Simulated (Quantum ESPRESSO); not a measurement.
# Nb: work function by face, part 4 of 6

Aim: the work function of the low-index faces of Nb, their order, and how far the functional matters.

Quantum ESPRESSO 7.5; plane-wave DFT, PBE, PseudoDojo norm-conserving pseudopotentials.

So far. Step 6 (Electrostatic potential of (110)): On (110) the work function under PBEsol lies +0.09 eV from PBE's. Step 7 (Relaxation with pw.x of (100), PBE): The relaxation lowers the energy by 60 meV an atom. On the free atoms the largest force ends at 0.001 eV/Å.

### Step 8. Ground state of (100), PBE

Level of this step: plane-wave DFT, PBE, PseudoDojo norm-conserving pseudopotentials (Quantum ESPRESSO 7.5).

Input file 100.pbe.in:

```
&control
  prefix = '100.pbe'
  outdir = './out'
  pseudo_dir = './pseudo'
  calculation = 'scf'
  tprnfor = .true.
/
&system
  ibrav = 0
  nat = 5
  ntyp = 1
  ecutwfc = 74
  ecutrho = 296
  occupations = 'smearing'
  smearing = 'mv'
  degauss = 0.02
/
&electrons
  conv_thr = 1e-07
  mixing_beta = 0.4
  electron_maxstep = 120
  mixing_mode = 'local-TF'
/
ATOMIC_SPECIES
  Nb  92.9064  Nb.dojo-sr-pbe-0.4.1-standard.upf
CELL_PARAMETERS angstrom
  3.30000000000000 0.00000000000000 0.00000000000000
  0.00000000000000 3.30000000000000 0.00000000000000
  0.00000000000000 0.00000000000000 22.60000000000000
ATOMIC_POSITIONS crystal
  Nb  0.000000000000 0.000000000000 0.361760330300
  Nb  0.500000000000 0.500000000000 0.425159286500
  Nb  0.000000000000 0.000000000000 0.500000000000
  Nb  0.500000000000 0.500000000000 0.574840713500
  Nb  0.000000000000 0.000000000000 0.638239669700
K_POINTS automatic
  8 8 1 0 0 0
```

Command:

```
OMP_NUM_THREADS=1 mpirun -n 4 pw.x -nk 4 -in 100.pbe.in > 100.pbe.out
```

Output:

```text
[banner, memory and clock lines left out]
Program PWSCF v.7.5 starts
[citation notice left out]

[...]
Message from routine setup:
[...]
bravais-lattice index     =            0
     lattice parameter (alat)  =       6.2361  a.u.
     unit-cell volume          =    1660.8596 (a.u.)^3
     number of atoms/cell      =            5
     number of atomic types    =            1
     number of electrons       =        65.00
     number of Kohn-Sham states=           40
     kinetic-energy cutoff     =      74.0000  Ry
     charge density cutoff     =     296.0000  Ry
     scf convergence threshold =      1.0E-07
     mixing beta               =       0.4000
     number of iterations used =            8  local-TF  mixing
     Exchange-correlation= PBE
                           (   1   4   3   4   0   0   0)

[...]
PseudoPot. # 1 for Nb read from file:
     ./pseudo/Nb.dojo-sr-pbe-0.4.1-standard.upf
     Pseudo is Norm-conserving + core correction, Zval = 13.0
     Generated using ONCVPSP code by D. R. Hamann
     Using radial grid of 1680 points,  6 beta functions with:
                l(1) =   0
                l(2) =   0
                l(3) =   1
                l(4) =   1
                l(5) =   2
                l(6) =   2

     atomic species   valence    mass     pseudopotential
     Nb               13.00    92.90640     Nb( 1.00)

     16 Sym. Ops., with inversion, found

[...]
number of k points=    15  Marzari-Vanderbilt smearing, width (Ry)=  0.0200
[...]
Dense  grid:   142605 G-vectors     FFT dimensions: (  36,  36, 240)

     Initial potential from superposition of free atoms

     starting charge      64.9884, renormalised to      65.0000

     negative rho (up, down):  2.307E-05 0.000E+00
     Starting wfcs are   50 randomized atomic wfcs

     per-process dynamical memory:   139.1 Mb

     Self-consistent Calculation

     iteration #  1     ecut=    74.00 Ry     beta= 0.40
     Davidson diagonalization with overlap
     ethr =  1.00E-02,  avg # of iterations =  2.8

     total energy              =    -622.72925703 Ry
     estimated scf accuracy    <       3.71926118 Ry

     iteration #  2     ecut=    74.00 Ry     beta= 0.40
[...]
total energy              =    -622.44995587 Ry
     estimated scf accuracy    <       1.66483856 Ry

     iteration #  3     ecut=    74.00 Ry     beta= 0.40
[...]
total energy              =    -622.43166117 Ry
     estimated scf accuracy    <       0.81313077 Ry

     iteration #  4     ecut=    74.00 Ry     beta= 0.40
[...]
total energy              =    -622.78580967 Ry
     estimated scf accuracy    <       5.10481655 Ry

     iteration #  5     ecut=    74.00 Ry     beta= 0.40
[...]
total energy              =    -622.77195360 Ry
     estimated scf accuracy    <       3.34476468 Ry

     iteration #  6     ecut=    74.00 Ry     beta= 0.40
[...]
total energy              =    -622.85253256 Ry
     estimated scf accuracy    <       2.89388950 Ry

[...]
iteration # 30     ecut=    74.00 Ry     beta= 0.40
[...]
total energy              =    -622.62308999 Ry
     estimated scf accuracy    <       0.00000142 Ry

     iteration # 31     ecut=    74.00 Ry     beta= 0.40
[...]
total energy              =    -622.62309011 Ry
     estimated scf accuracy    <       0.00000104 Ry

     iteration # 32     ecut=    74.00 Ry     beta= 0.40
[...]
total energy              =    -622.62309025 Ry
     estimated scf accuracy    <       0.00000014 Ry

     iteration # 33     ecut=    74.00 Ry     beta= 0.40
[...]
End of self-consistent calculation

          k = 0.0000 0.0000 0.0000 ( 17837 PWs)   bands (ev):

   -50.3266 -50.3220 -49.9184 -49.5857 -49.5404 -26.5385 -26.5337 -26.4367
   -26.4367 -26.3997 -26.3997 -26.2101 -25.9544 -25.9544 -25.7816 -25.4499
   -25.4499 -25.4477 -25.3145 -25.3145  -1.0059   0.2896   0.7046   1.0832
     1.3354   1.6724   2.0203   3.2296   4.6474   4.6508   4.7191   4.7597
     4.7597   4.9658   4.9659   5.0837   5.3650   5.3650   5.7008   6.6857

          k = 0.0000 0.1250 0.0000 ( 17889 PWs)   bands (ev):

   -50.3176 -50.3138 -49.9108 -49.5885 -49.5492 -26.5810 -26.5757 -26.4713
   -26.4619 -26.4076 -26.3761 -26.1299 -26.0721 -25.9463 -25.6588 -25.5590
   -25.4689 -25.3606 -25.3588 -25.3455  -0.7050   0.5111   0.9258   1.2810
     1.4625   1.6941   2.1636   3.2697   4.0831   4.1888   4.3137   4.5862
     4.6929   4.7887   5.0211   5.3018   5.5363   5.9287   6.1354   6.3876

[...]
the Fermi energy is     4.4752 ev

!    total energy              =    -622.62309030 Ry
     estimated scf accuracy    <       0.00000003 Ry
     smearing contrib. (-TS)   =       0.00283056 Ry
     internal energy E=F+TS    =    -622.62592086 Ry

     The total energy is F=E-TS. E is the sum of the following terms:
     one-electron contribution =   -4183.66892697 Ry
     hartree contribution      =    2096.49812379 Ry
     xc contribution           =    -130.46135297 Ry
     ewald contribution        =    1595.00623529 Ry

     convergence has been achieved in  33 iterations

     Forces acting on atoms (cartesian axes, Ry/au):

     atom    1 type  1   force =     0.00000000    0.00000000   -0.00064130
     atom    2 type  1   force =     0.00000000    0.00000000   -0.00016891
     atom    3 type  1   force =     0.00000000    0.00000000    0.00000000
     atom    4 type  1   force =     0.00000000    0.00000000    0.00016891
     atom    5 type  1   force =     0.00000000    0.00000000    0.00064130

     Total force =     0.000938     Total SCF correction =     0.001061
     SCF correction compared to forces is large: reduce conv_thr to get better values

[...]
```

Run time: 2.1 min. Hardware: 4 MPI ranks of Arm Neoverse V2, shared host; peak memory 0.87 GiB; 8.6 min of CPU time.

Read from the output:

| Quantity | Value |
| --- | --- |
| free energy | -8471.2187 eV |
| Fermi energy | 4.475 eV |

### Step 9. Potential by pp.x of (100)

Input file 100.pbe.pot.in:

```
&inputpp
  prefix = '100.pbe'
  outdir = './out'
  filplot = '100.pbe.pot.dat'
  plot_num = 11
/
```

Command:

```
OMP_NUM_THREADS=1 mpirun -n 4 pp.x -in 100.pbe.pot.in > 100.pbe.pot.out
```

Output:

```text
[banner, memory and clock lines left out]
Program POST-PROC v.7.5 starts

          URL

     ./out/100.pbe.save/

     IMPORTANT: XC functional enforced from input :
     Exchange-correlation= PBE
                           (   1   4   3   4   0   0   0)
     Any further DFT definition will be discarded
     Please, verify this is what you really want

     Calling punch_plot, plot_num =  11
     Writing data to file  100.pbe.pot.dat
     Message from routine chdens:
     namelist plot not found or invalid, exiting
```

Elapsed: 0.73 s, on 4 MPI ranks; peak memory 0.12 GiB.

Numbers from this step:

* work function of the upper face: 3.590 eV
* slope of the potential above: 8.38e-4 eV/Å
* upper vacuum line continued to the top atoms, over the Fermi level: 3.585 eV
* work function of the lower face: 3.590 eV
* slope of the potential below: -6.64e-4 eV/Å
* lower vacuum line continued to the bottom atoms, over the Fermi level: 3.586 eV

The potential energy, planar mean oscillates, so the rows of the table below give means over windows of 1.51 Å about each position, cut where the curve ends. Its maxima inside the range that stand out by 2 % of the span (Å: eV): 8.9: -10.1, 10.5: -5.90, 12.1: -5.90, 13.7: -10.1. Its minima: 8.2: -25.0, 9.6: -24.5, 11.3: -24.6, 13.0: -24.5, 14.4: -25.0.

Electrostatic potential energy of an electron; zero at the Fermi level. Potential energy, planar mean against z; means over each step:

```csv
z (Å),"potential energy, planar mean (eV)"
0.76,3.59
2.27,3.59
3.78,3.59
5.29,3.48
6.80,0.831
8.31,-16.2
9.82,-15.2
11.33,-15.3
12.84,-15.4
14.35,-16.0
15.86,1.12
17.37,3.49
18.88,3.59
20.39,3.59
21.90,3.59
```

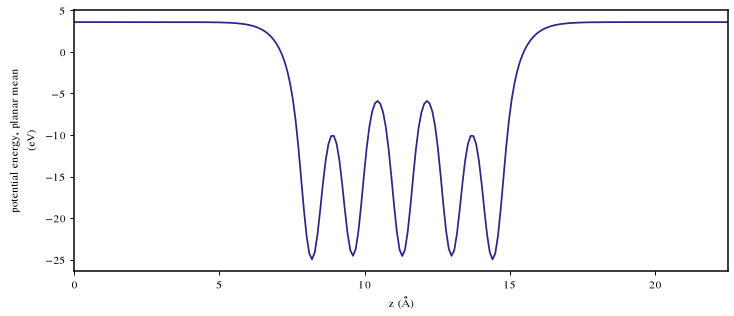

Potential energy, planar mean, plotted against z.

### Step 10. SCF with pw.x of (100), PBEsol

Level of this step: plane-wave DFT, PBEsol, PseudoDojo norm-conserving pseudopotentials (Quantum ESPRESSO 7.5).

100.pbesol.in, as its differences from the input of step 8:

```diff
@@ -1,3 +1,3 @@
 &control
-  prefix = '100.pbe'
+  prefix = '100.pbesol'
   outdir = './out'
@@ -24,3 +24,3 @@
 ATOMIC_SPECIES
-  Nb  92.9064  Nb.dojo-sr-pbe-0.4.1-standard.upf
+  Nb  92.9064  Nb.dojo-sr-pbesol-0.4.1-standard.upf
 CELL_PARAMETERS angstrom
```

Command:

```
OMP_NUM_THREADS=1 mpirun -n 4 pw.x -nk 4 -in 100.pbesol.in > 100.pbesol.out
```

Output:

```text
[banner, memory and clock lines left out]
Program PWSCF v.7.5 starts
[...]
Message from routine setup:
[...]
number of electrons       =        65.00
     number of Kohn-Sham states=           40
     kinetic-energy cutoff     =      74.0000  Ry
     charge density cutoff     =     296.0000  Ry
[...]
number of k points=    15  Marzari-Vanderbilt smearing, width (Ry)=  0.0200
[...]
Dense  grid:   142605 G-vectors     FFT dimensions: (  36,  36, 240)
[...]
negative rho (up, down):  2.285E-05 0.000E+00
     Starting wfcs are   50 randomized atomic wfcs
[...]
estimated scf accuracy    <       3.65508980 Ry
[...]
estimated scf accuracy    <       1.64558586 Ry
[...]
estimated scf accuracy    <       0.83508052 Ry
[...]
estimated scf accuracy    <       5.08319195 Ry
[...]
estimated scf accuracy    <       3.14224221 Ry
[...]
estimated scf accuracy    <       2.38366711 Ry
[...]
estimated scf accuracy    <       2.25588199 Ry
[...]
estimated scf accuracy    <       2.32273022 Ry
[...]
estimated scf accuracy    <       0.90381392 Ry
[...]
estimated scf accuracy    <       0.52760634 Ry
[...]
estimated scf accuracy    <       0.03756550 Ry
[...]
estimated scf accuracy    <       0.01291242 Ry
[...]
estimated scf accuracy    <       0.45531915 Ry
[...]
negative rho (up, down):  7.618E-05 0.000E+00
[...]
estimated scf accuracy    <       0.00299106 Ry
[...]
negative rho (up, down):  2.096E-03 0.000E+00
[...]
estimated scf accuracy    <       0.00163552 Ry
[...]
negative rho (up, down):  2.792E-03 0.000E+00
[...]
estimated scf accuracy    <       0.03114701 Ry
[...]
negative rho (up, down):  3.626E-03 0.000E+00
[...]
estimated scf accuracy    <       0.03411183 Ry
[...]
negative rho (up, down):  1.250E-03 0.000E+00
[...]
estimated scf accuracy    <       0.00017302 Ry
[...]
negative rho (up, down):  4.821E-05 0.000E+00
[...]
estimated scf accuracy    <       0.00071676 Ry
[...]
negative rho (up, down):  1.259E-05 0.000E+00
[...]
estimated scf accuracy    <       0.00009361 Ry
[...]
estimated scf accuracy    <       0.00002005 Ry
[...]
estimated scf accuracy    <       0.00002198 Ry
[...]
negative rho (up, down):  3.615E-06 0.000E+00
[...]
estimated scf accuracy    <       0.00000125 Ry
[...]
the Fermi energy is     4.3707 ev
!    total energy              =    -622.25603638 Ry
     estimated scf accuracy    <       0.00000009 Ry
     smearing contrib. (-TS)   =       0.00284639 Ry
     internal energy E=F+TS    =    -622.25888277 Ry
[...]
one-electron contribution =   -4184.08225886 Ry
     hartree contribution      =    2096.45427184 Ry
     xc contribution           =    -129.63713105 Ry
     ewald contribution        =    1595.00623529 Ry
     convergence has been achieved in  24 iterations
[...]
Total force =     0.022289     Total SCF correction =     0.000929
[...]
```

It took 99 s on 4 MPI ranks; peak memory 0.87 GiB; 6.6 min of CPU time.

This step gave:

| Item | Value |
| --- | --- |
| free energy | -8466.2247 eV |
| Fermi energy | 4.371 eV |

### Step 11. Electrostatic potential of (100)

Input file 100.pbesol.pot.in:

```
&inputpp
  prefix = '100.pbesol'
  outdir = './out'
  filplot = '100.pbesol.pot.dat'
  plot_num = 11
/
```

Command:

```
OMP_NUM_THREADS=1 mpirun -n 4 pp.x -in 100.pbesol.pot.in > 100.pbesol.pot.out
```

The job ended after 0.73 s (4 MPI ranks; peak memory 0.12 GiB).

Read from the output:

- work function of the upper face: 3.676 eV
- slope of the potential above: 7.13e-4 eV/Å
- upper vacuum line continued to the top atoms, over the Fermi level: 3.673 eV
- work function of the lower face: 3.677 eV
- slope of the potential below: -5.64e-4 eV/Å
- lower vacuum line continued to the bottom atoms, over the Fermi level: 3.673 eV

On (100) the work function under PBEsol lies +0.09 eV from PBE's.

(Continued in part 5 of 6.)

[Logs are printed without paths, hosts, clocks, repeated set-up lines and the standing remarks that a program may print on its own settings, such as how far it seeks lower states.]

[Hosts, paths, dates, database ids (printed as entryN), source tags and the programs' standing remarks are cut or masked in the printed files.]

[Maps of the electrostatic potential energy from the unnamed code leave out the sawtooth potential of an applied field or a dipole correction, so their vacuum need not be flat; planar profiles and work functions include it.]
